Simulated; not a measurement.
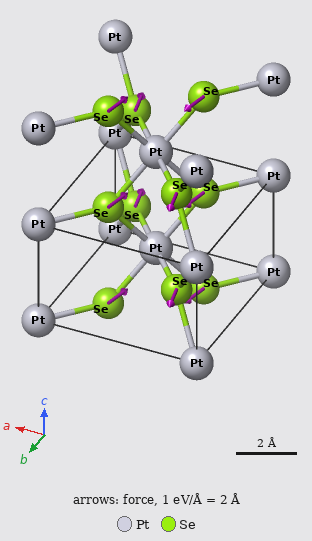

Starting geometry of a crystal of PtSe2 (built on the MgF2-58 type type) with the computed forces as purple arrows. Style: ball-and-stick. Shown: the cell of the calculation, repeated 1 × 1 × 2 with one cell outlined, from a free direction.

These are results of DFT, PBEsol, plane waves, PAW, not measurements. Settings: plane-wave cutoff 420 eV; k-point mesh 4 × 4 × 6; occupations fermi dirac; smearing width 0.03 eV; no spin polarisation; cell and atoms relaxed; force threshold 0.01 eV/Å; at most 120 steps.

### What follows when this structure is relaxed?

It isn't relaxed: the largest force vector, on Se atoms, is 0.55 eV/Å. The final displacements follow the starting forces only in part (cosine between the two patterns 0.60). Over 8 accepted moves (9 points after the start) the energy falls by 199 meV per atom. The largest force component goes from 0.54 to 0.00088 eV/Å. Pressure: −7.25 GPa at the start and 0.01 GPa at the end. At 1 point the geometry stayed and the basis and grid were re-selected for the new cell (energy shift of 0.5 meV per atom at most each time). The largest moves relative to the cell, 0.43 Å, are those of Se atoms. Pt stays in place. The volume changes by −11.8 %, with a 5.898 → 5.357 Å (−9.2 %), b 6.014 → 5.907 Å (−1.8 %), c 3.927 → 3.884 Å (−1.1 %). Near-neighbour distances that change, for instance: Se–Se 4.006 → 2.909 Å, Pt–Se 2.573 → 2.520 Å, Pt–Se 2.559 → 2.544 Å. Bond angles that change, for instance: Pt–Se–Pt 129.8° → 122.3°. The space group stays Pnnm (No. 58).

Timing: the PBEsol relaxation behind this (6 atoms in its input) took 49 s on 2 threads of AMD EPYC 7R13 (Zen 3), with a peak memory of 0.72 GiB. Launch command: `dft run input.yaml --threads 2 --pin off --max-ram 29491MiB --backend cpu --events-out ev --progress --plain --runs-dir out`. The host was shared with other jobs. The program was a development build.
